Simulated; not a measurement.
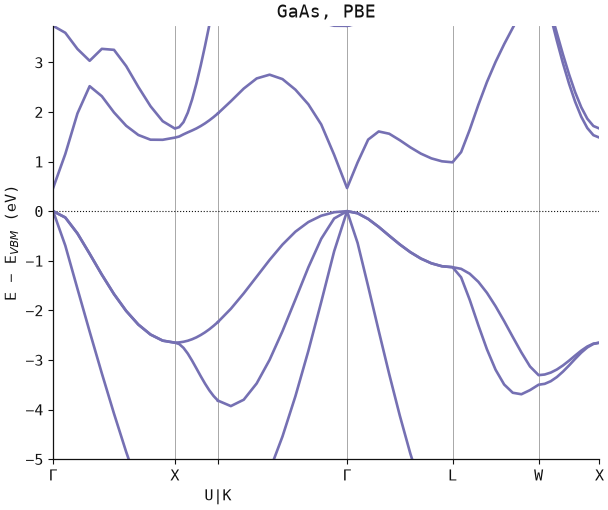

Band structure. Energies are counted from the top of the valence band.

> What lattice type does the k path imply?

A face-centred cubic lattice: the path Γ–X–U|K–Γ–L–W–X runs through the special points of its Brillouin zone.

System: zincblende GaAs, space group F-43m (No. 216), 2 atoms in the primitive cell, relaxed with r2SCAN.

```
Ga As
1.0
     0.00000    2.83309    2.83309
     2.83309    0.00000    2.83309
     2.83309    2.83309    0.00000
Ga As
1 1
Direct
  0.00000 0.00000 0.00000
  0.25000 0.25000 0.25000
```

Computed with an electronic-structure code: PBE, built-in PAW set, no spin polarisation, no spin-orbit coupling, 8×8×8 k mesh, 420 eV cutoff, Fermi-Dirac smearing of 0.02 eV.

> Metal, semiconductor or insulator, and what is the gap?

The bands leave a gap. The gap along this path is 0.47 eV and direct: both edges lie at Γ.

> How many bands meet at the valence-band top?

Three bands meet at the valence-band top at Γ: it is triply degenerate (spin aside).

> What are the direct gaps at L, Γ and X?

The direct gaps are 2.12 eV at L, 0.47 eV at Γ and 4.13 eV at X.

Spin-orbit coupling is left out, which matters for As. LDA, GGA and most meta-GGA functionals understate gaps.

Timing: the PBE band structure behind this (2 atoms in its input) needed 2.7 s of wall time on 2 threads of Arm Neoverse V1. Command: `dft run input.yaml --threads 2 --pin off --max-ram 2211MiB --backend cpu --events-out ev --progress --plain --runs-dir out`. The host was shared, so the time is rough. The program was a development build.
